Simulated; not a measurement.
# ZrCl$_{2}$: what the fields show

```
Zr Cl
1.0
     3.72906    0.00000    0.00000
    -1.86453    3.22946    0.00000
     0.00000    0.00001   18.27032
Zr Cl
3 6
Direct
  0.00000 0.00000 0.00000
  0.66667 0.33333 0.33333
  0.33333 0.66667 0.66667
  0.00000 0.00000 0.25000
  0.66667 0.33333 0.58333
  0.33333 0.66667 0.91667
  0.66667 0.33333 0.08333
  0.33333 0.66667 0.41667
  0.00000 0.00000 0.75000
```

Space group R-3m; built by placing these elements on a known structure type; computed pressure about −4 GPa in this cell.

Method: DFT, PAW plane waves, r2SCAN.

In a PAW calculation such maps are meaningful between the atoms, not at the nuclei.

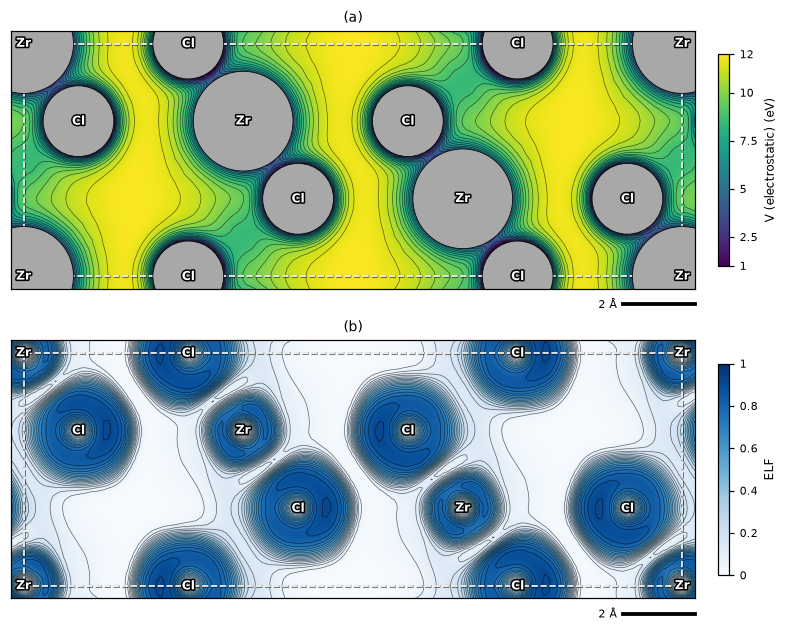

Figure 1. (a) electrostatic potential (local pseudopotential plus Hartree) felt by an electron; (b) electron localisation function on the (110) plane of the conventional cell. Grey discs cover the atomic cores in the potential map.

> What does the map show?

Atoms in the plane: Zr and Cl. Zr–Cl (2.64 Å): the ELF peaks at about 0.85 in the valence shell of Cl, 0.8 Å from its nucleus, and is about 0.20 at the midpoint; no shared electron pair shows on this line. The features right at Zr lie inside the PAW spheres, where the map follows smoothed inner orbitals and isn't to be read closely. Outside the cores the potential energy rises away from the atoms and is highest about 2.5 Å from the nearest atoms; its zero is arbitrary.

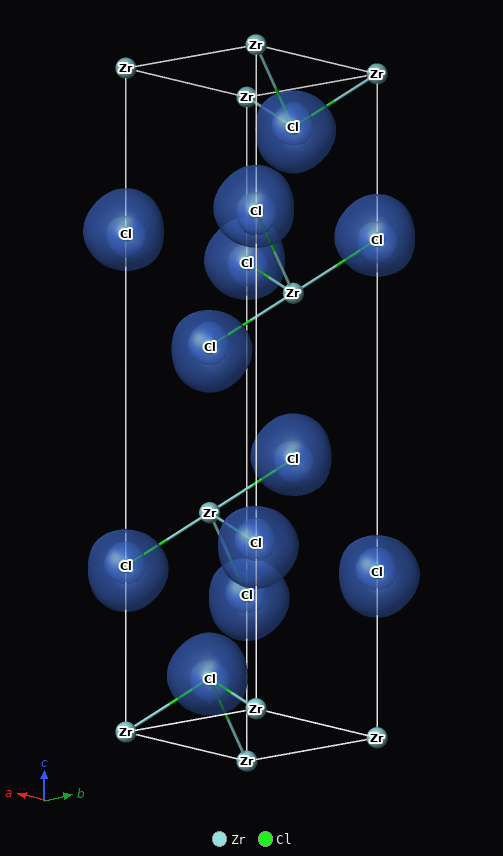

Figure 2. Isosurface of the electron localisation function at 0.8 (blue), seen at an oblique angle. Core shells are left out. Sticks mark near contacts.

> What do the ELF domains correspond to?

The ELF exceeds this value in six regions wrapped around Cl (the valence shell of each), counted in one cell of 9 atoms. Any copies at cell faces, edges or corners count once.

> Metal or insulator at this level of theory?

It has no gap at the Fermi level at this level of theory.

> Which way does charge flow, and how much by Bader's partition?

Electrons move from Zr towards Cl. Bader charges: Zr +1.70 and Cl −0.85 e.

Timing: the run behind this (3 atoms in its input) needed 43 s (wall time) on one thread (processor not recorded). The program was a development build.
